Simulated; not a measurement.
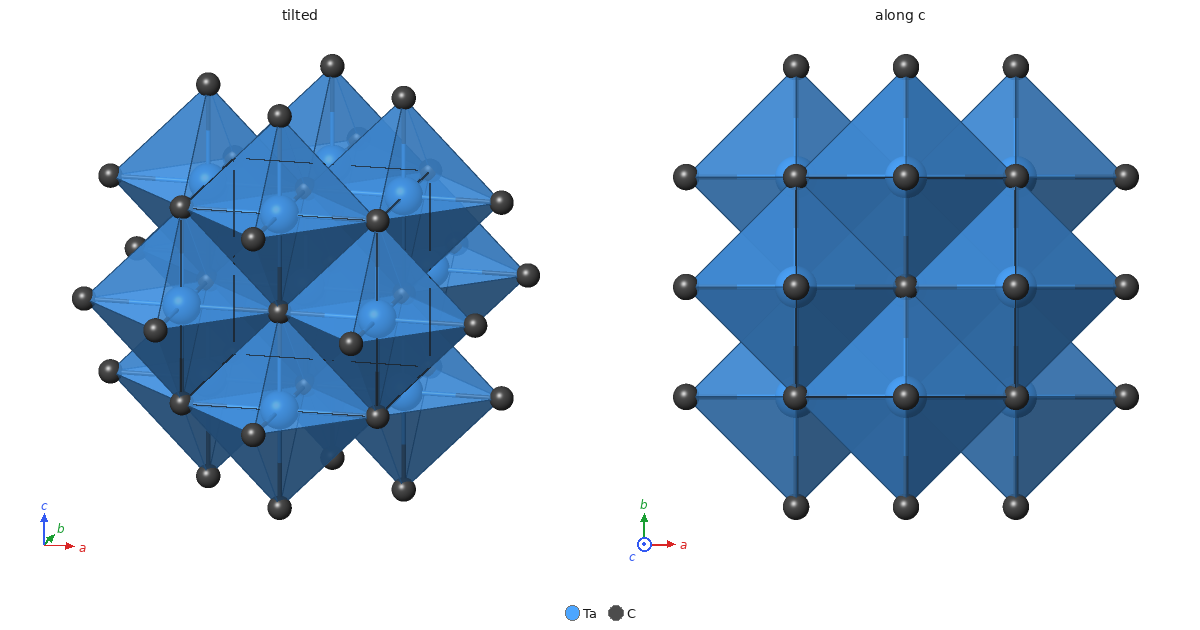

An orthographic polyhedral view of the structure, slightly off an axis and along the c axis. Atoms at the boundary of the conventional unit cell (the box) are drawn once for each face, edge or corner they touch. Some atoms of the next cells are drawn as well.

TaC, rock salt (NaCl type), space group Fm-3m (No. 225), a = 4.475 Å, b = 4.475 Å, c = 4.475 Å, α = 90.00°, β = 90.00°, γ = 90.00°. The structure comes from a random cell made by a generator, so it need not be a real form of the compound. Earlier steps of the study may have refined or changed the cell and positions. A calculation with the program used it as input.

This one geometry was computed with an electronic-structure code (DFT, plane waves, PAW) at three levels of theory: PBEsol, PBE with spin-orbit coupling and PBE.

Which level gives the highest pressure at this volume, and what does that say about its equilibrium volume?

Answer. Highest: PBE with spin-orbit coupling (-0.3 GPa) and PBE (0.0 GPa), which points to the largest equilibrium volume. Lowest, with the smallest volume: PBEsol (-7.9 GPa). Levels within 0.5 GPa of each other can't be told apart.

How does the band gap change with the level of theory?

Answer. All levels give a metal.

Collect the results in a table.

Answer.
| level | cutoff (eV) | k-mesh of the run's cell | gap (eV) | pressure (GPa) |
| --- | --- | --- | --- | --- |
| PBEsol | 420 | 22×22×22 | metal | -7.9 |
| PBE with spin-orbit coupling | 420 | 22×22×22 | metal | -0.3 |
| PBE | 420 | 22×22×22 | metal | 0.0 |

Gaps are taken on the k-mesh or band path of each run.

Wall-clock times with 2 atoms in the input: PBE single point, 20 s; PBEsol single point, 21 s; PBE single point with spin-orbit coupling, 21 s. They ran on one thread of AMD EPYC 9R45 (Zen 5). Launch command: `dft run input.yaml --threads 1 --pin off --max-ram 2560MiB --backend cpu --events-out ev --progress --plain --runs-dir out`. The times give a sense of scale, and aren't a controlled comparison. The hosts were shared, and the program was a development build.
